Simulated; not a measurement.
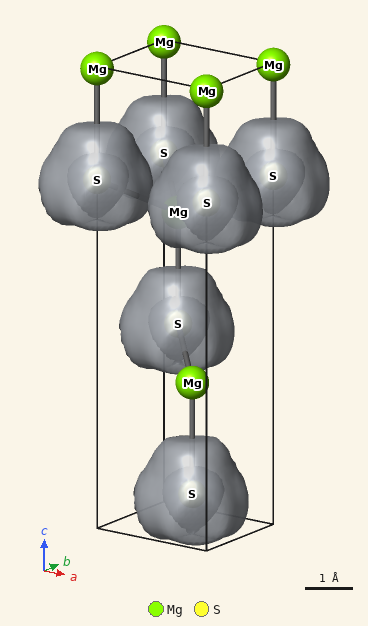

The picture shows: MgS. Isosurface of the electron localisation function at 0.8 (grey), seen slightly off an axis. Only the valence region is drawn (cores and ρ < 0.01 e/Å³ removed). Sticks mark near contacts.

Space group R3m; started from the zincblende prototype, which need not be the ambient phase; changed on purpose from its base cell (epitaxial 111 strain -4.0%); computed pressure about 3 GPa in this cell.

Method: DFT, HSE06, plane waves, PAW.

Question: Describe the localisation domains.

Answer: At this value the surface marks out three regions wrapped around S (the valence shell of each), counted in one cell of 6 atoms. Regions shared between cells count once.

Values along some short contacts:
Mg–S (2.41 Å): the ELF peaks at about 0.90 in the valence shell of S, 0.9 Å from its nucleus, and falls to about 0.05 next to Mg (a largely ionic contact).

Question: Metal or insulator at this level of theory?

Answer: It is gapped, with a Kohn–Sham gap of 4.5 eV on the k-point mesh, an upper bound to the gap of this method.

Run time: the HSE06 single point behind this (2 atoms in its input) took 39 s of wall time on one NVIDIA H100 GPU, with 2 threads of AMD EPYC 7R13 (Zen 3). The host was shared with other jobs. The program was a development build.
